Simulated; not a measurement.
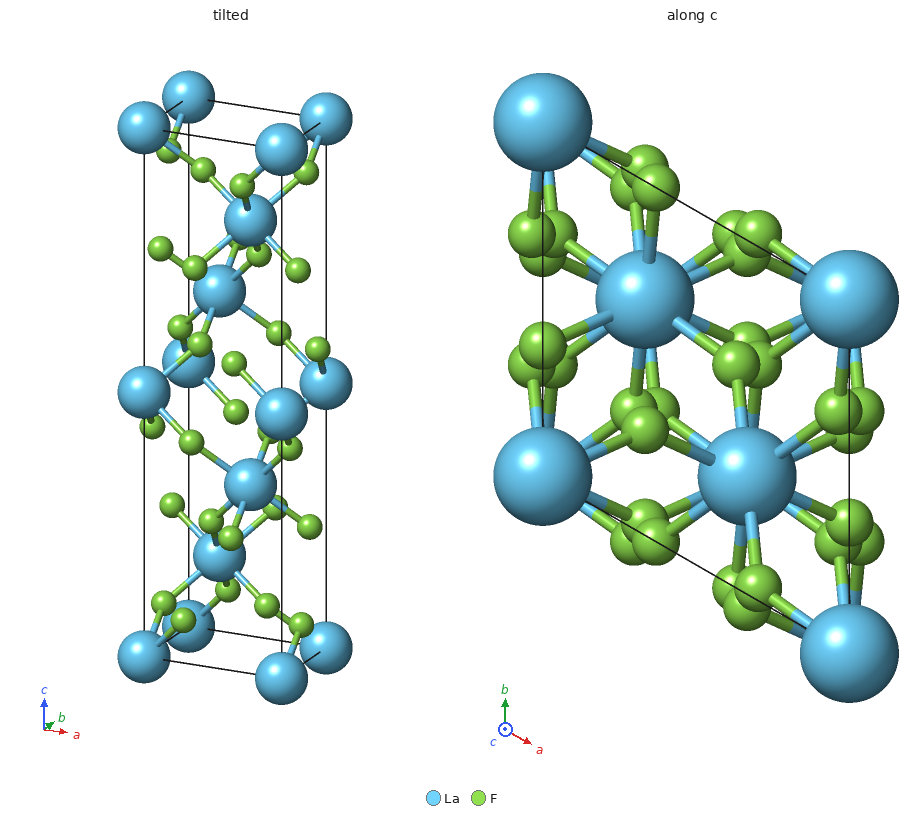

The image is a ball-and-stick drawing of a crystal, viewed slightly off an axis and along the c axis. The lines enclose the conventional unit cell; boundary atoms appear with their images. Cell: a = 5.42 Å, b = 5.42 Å, c = 15.32 Å, α = 90.00°, β = 90.00°, γ = 120.00°.

Where the cell comes from: a generated cell, made by putting these elements into a known structure type (the compound may or may not exist in this form). No relaxation was applied. It was run through an electronic-structure code as a DFT input.

**Describe the arrangement of the atoms.**

Its composition is LaF3. Symmetry: R-3c (No. 167), rhombohedral (trigonal R) lattice. The cell comprises 6 formula units: 6 La, 18 F. The La atoms are each bonded to six F in an octahedral arrangement at about 2.1 Å. F is coordinated by two La in a bent arrangement at about 2.1 Å. The bonds build a three-dimensional framework.

Level of theory: DFT, PAW plane waves, PBE. Settings were an energy cutoff of 420 eV, k-points about 0.25 Å⁻¹ apart, Fermi-Dirac smearing of 0.1 eV, no spin polarisation.

**Classify it as metallic or gapped, with the value.**

An insulator at this level, with a gap of 6.87 eV on the k-mesh.

**List the Bader charges.**

La +2.26 e; F -0.75 e.

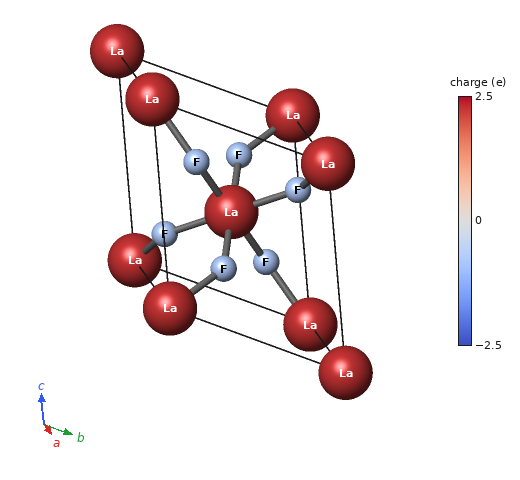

The atoms coloured by those charges. The run's cell of 8 atoms is drawn, so axes and origin can differ from the first picture.

**Can this geometry be taken as optimised?**

No. The largest force is 2.01 eV/Å, on F. The pressure is 35.6 GPa, so the cell would expand.

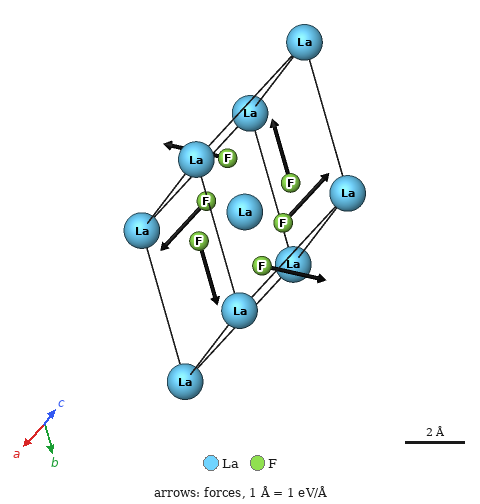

The forces as arrows. The run's cell of 8 atoms is drawn, so axes and origin can differ from the first picture.

Cost: the run behind this (8 atoms in its input) took 70 s on one thread (processor not recorded). The program was a development build.
